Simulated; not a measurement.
Ta (P6_3/mmc, No. 194): the geometry given to an electronic-structure calculation, possibly off equilibrium; the starting structure was generated, so it need not be a known form of this composition.

```
CELL_PARAMETERS angstrom
2.83555 0.00000 0.00000
-1.41778 2.45566 0.00000
0.00000 0.00000 5.07578
ATOMIC_POSITIONS crystal
Ta 0.33333 0.66667 0.25000
Ta 0.66667 0.33333 0.75000
```

Question: What will a projected-potential map along [201] show? Computed as the sum of neutral-atom potentials (tabulated electron scattering factors, B = 0.5 Å²) projected along the beam and smoothed by 0.25 Å; brighter is more positive. The display is stretched by a gamma of 0.7; percentages refer to the linear signal.

Answer: The columns repeat on a centred rectangular net of 1.89 × 4.91 Å (plane group c2mm). All columns are alike (Ta). The shortest distance between visible columns is 1.25 Å in projection. Along the beam the structure repeats every 7.61 Å (by the cell; the image doesn't show it).

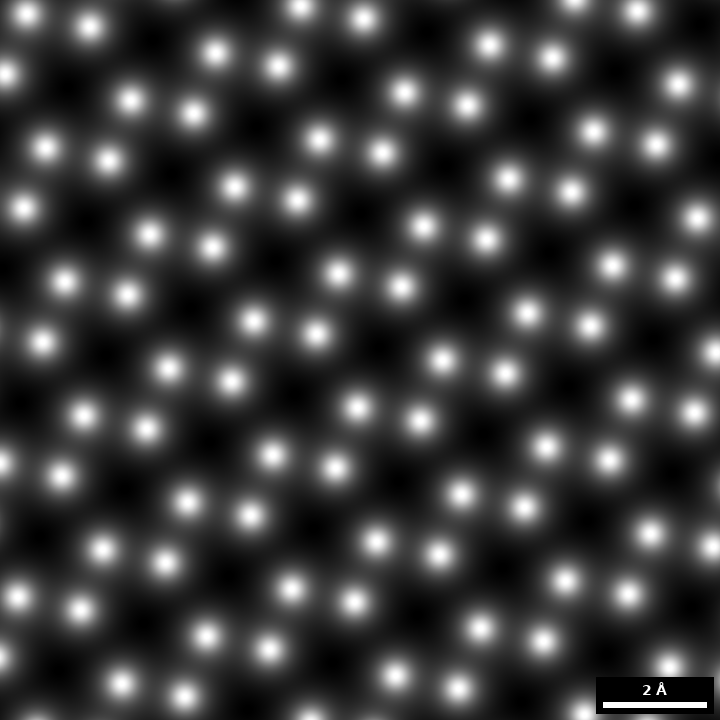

The simulated image.

The calculation behind this (2 atoms in its input) took 3.9 s of wall time on 2 threads of Arm Neoverse V2. The host was shared, and the program was a development build.
